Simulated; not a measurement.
**Mg₂Sn: density, localisation and related maps**

Input

```
crystal:
  lattice:
    - [0.0640874817, 3.3764240581, 3.3764240581]
    - [3.3764240581, 0.0640874817, 3.3764240581]
    - [3.3764240581, 3.3764240581, 0.0640874817]
  atoms:
    - { symbol: Sn, position: [0.0, 0.0, 0.0] }
    - { symbol: Mg, position: [0.2487474989, 0.2487474989, 0.2487474989] }
    - { symbol: Mg, position: [0.7512525011, 0.7512525011, 0.7512525011] }
kpoints:
  mp_grid: { grid: [6, 6, 6] }
  band_path:
    path:
      - [0.0, 0.0, 0.0]
      - [0.5, 0.0, 0.5]
      - [0.625, 0.25, 0.625]
      - [0.375, 0.375, 0.75]
      - [0.5, 0.5, 0.5]
      - [0.5, 0.25, 0.75]
      - [0.0, 0.5, 0.5]
    npoints: 1
hamiltonian:
  xc: r2scan
scf:
  occupations: { method: fermi_dirac, width: 0.02 }
  n_extra_bands: 8
magnetization:
  noncollinear: true
  spin_orbit: true
output:
  forces: true
  stress: true
  eigenvalues: true
  write_density: true
  write_potential: true
  elf: true
  volumetric_format: npy
```

Below, planes, directions and counts refer to the conventional cell (a = 4.68 Å, b = 4.68 Å, c = 11.81 Å, α = 90.00°, β = 90.00°, γ = 120.00°).

Space group R-3m; started from the antifluorite prototype, which need not be the ambient phase; changed on purpose from its base cell (epitaxial 111 strain -2.0%).

Level of theory: DFT, r2SCAN with spin-orbit coupling, plane waves, PAW.

Core electrons are frozen (PAW), and the valence fields are smoothed inside the atomic spheres.

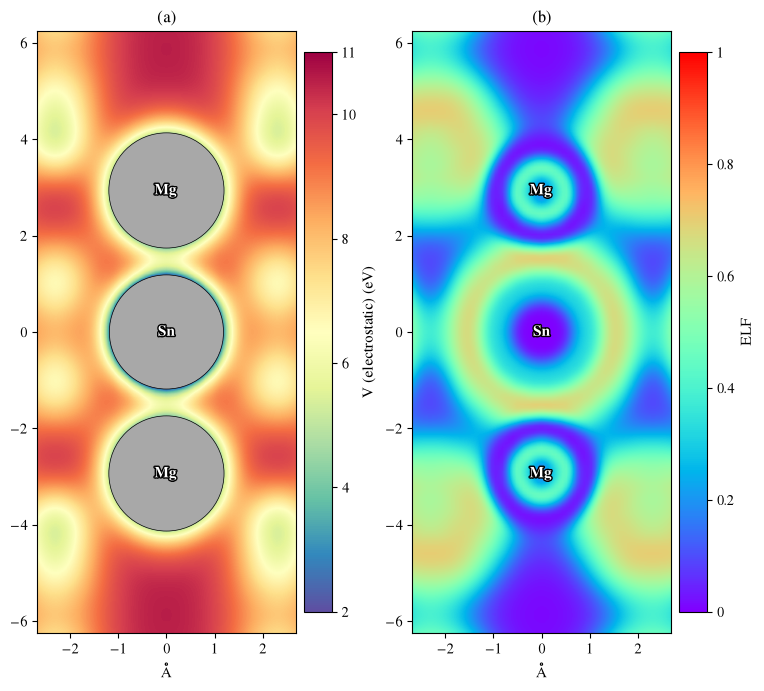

Figure 1. (a) electrostatic potential energy of an electron; (b) electron localisation function on the (010) plane of the conventional cell. Grey discs cover the atomic cores in the potential map.

Describe what can be read from this map.

Answer. The plane passes through Sn and Mg nuclei.
Mg–Sn (2.94 Å): the ELF peaks at about 0.70 in the valence shell of Sn, 1.5 Å from its nucleus, and is about 0.70 at the midpoint.
Outside the cores the potential energy rises away from the atoms and is highest about 2.9 Å from the nearest atoms; its zero is arbitrary.

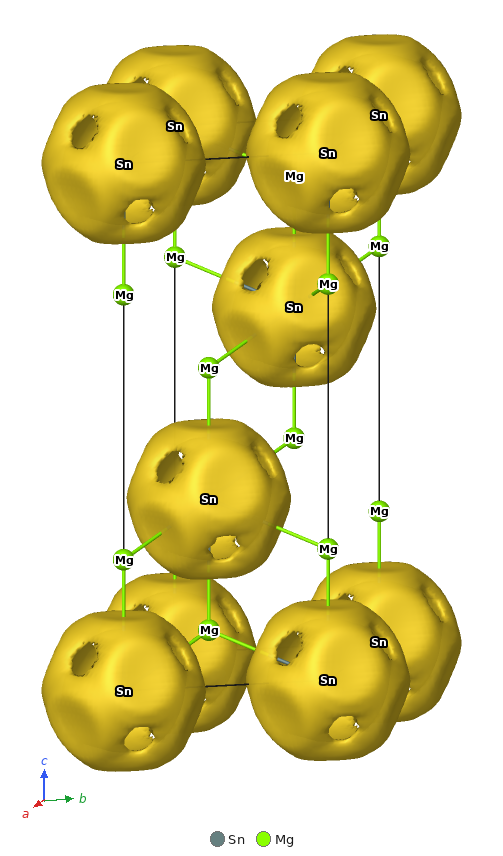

Figure 2. Isosurface of the ELF at 0.6 (yellow), seen slightly off an axis. Only the valence region is drawn (cores and ρ < 0.01 e/Å³ removed). Sticks mark near contacts.

Identify the bonds, lone pairs and shells in this picture.

Answer. The ELF exceeds this value in three regions wrapped around Sn (the valence shell of each), counted in one cell of 9 atoms. Any copies at cell faces, edges or corners count once.


Mg–Sn (2.88 Å): the ELF peaks at about 0.70 in the valence shell of Sn, 1.5 Å from its nucleus, and is about 0.70 at the midpoint.

Timing: the run behind this (3 atoms in its input) took 12 s of wall time on one NVIDIA H100 GPU, with 2 threads of AMD EPYC 7R13 (Zen 3). The host was shared, so the time is rough. The program was a development build.
